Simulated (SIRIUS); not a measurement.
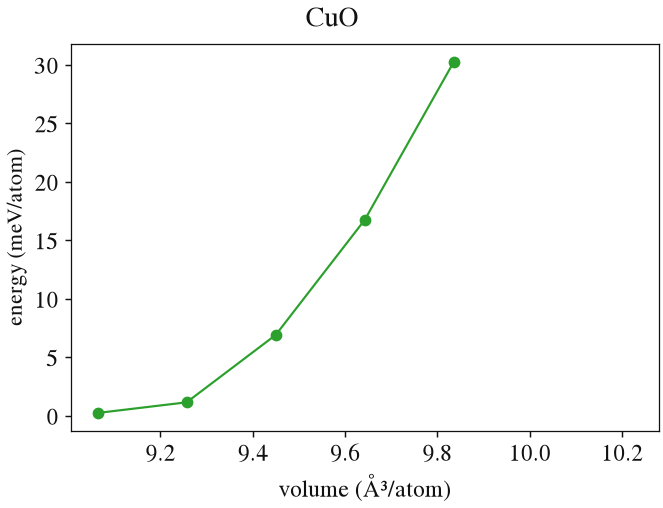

The picture above shows the energy against volume for CuO, space group P-6m2 (No. 187) (cell built by us, not taken from a database).

The given structure:
```
CELL_PARAMETERS angstrom
2.83633 0.00000 0.00000
-1.41816 2.45633 0.00000
0.00000 0.00000 2.76811
ATOMIC_POSITIONS crystal
Cu 0.00000 0.00000 0.00000
O 0.66667 0.33333 0.50000
```

Computed with SIRIUS 7.12.0: all-electron LAPW DFT, no spin polarisation; energies at scaled volumes of the given cell, shape and fractions fixed, counted from the fit's minimum, third-order Birch-Murnaghan fit. Level: PBEsol.

| setting | value |
| --- | --- |
| k mesh | 6×6×5 |
| occupations | Fermi–Dirac |
| smearing width | 0.05 eV |
| potentials | all electron FP LAPW |
| program settings | basis apw+lo standard, gk cutoff 4.62 1/bohr, pw cutoff 24 1/bohr |

The points at volume 10.03 Å³/atom and 10.22 Å³/atom are left out of the plot. What values does the calculation give there?

```csv
volume (Å³/atom),energy (meV/atom)
10.03,47.01
10.22,66.83
```

Limits of the calculation: coarse k mesh; the atomic fractions, and in a volume scan the shape, are frozen while scaling, which makes layered, chain and framework solids too stiff.

Run time: a run of the PBEsol equation of state behind this (2 atoms in its input) took 3.3 min on 2 threads of Arm Neoverse V2. The host was shared, so the time is rough.
